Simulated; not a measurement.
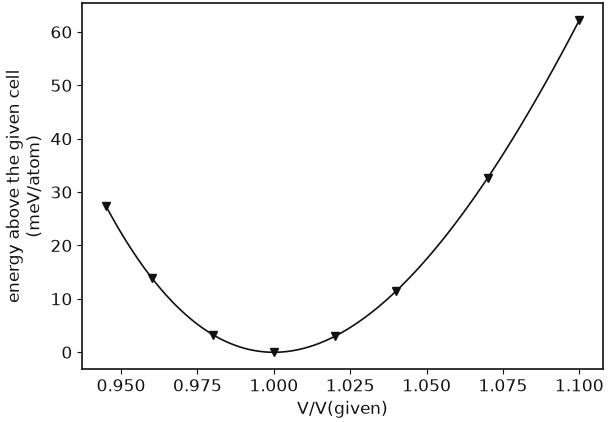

The picture above shows the energy above the given cell against V/V(given).

Method: plane-wave density functional theory, PAW datasets, Gaussian smearing 0.05 eV: equation of state, the given cell scaled in volume with shape and atoms relaxed at each volume (as far as symmetry leaves them free); third-order Birch-Murnaghan fit. Level: PBE, no spin polarisation.

For which of these solids was it computed?
A. LaSi₂Ir₂, I4/mmm (No. 139), 17.8 Å³/atom
B. LaC₂, I4/mmm (No. 139), 17.1 Å³/atom
C. LaMg₃, Fm-3m (No. 225), 26.5 Å³/atom

Answer. A, LaSi₂Ir₂: energy above the given cell from 0.00 meV/atom to 62.20 meV/atom, V0 17.78 Å³/atom, B0 142 GPa. The others give: LaMg₃, energy above the given cell from 0.00 meV/atom to 26.01 meV/atom, V0 26.47 Å³/atom, B0 37.2 GPa; LaC₂, energy above the given cell from 0.00 meV/atom to 39.13 meV/atom, V0 17.11 Å³/atom, B0 87.8 GPa.

Timing: 24 of the runs behind this (inputs of 3 to 5 atoms) needed 2.7 to 82 s of wall time each (median 23 s), on 2 to 4 threads of various AMD EPYC and Intel Xeon processors. The hosts were shared, and the program was a development build.
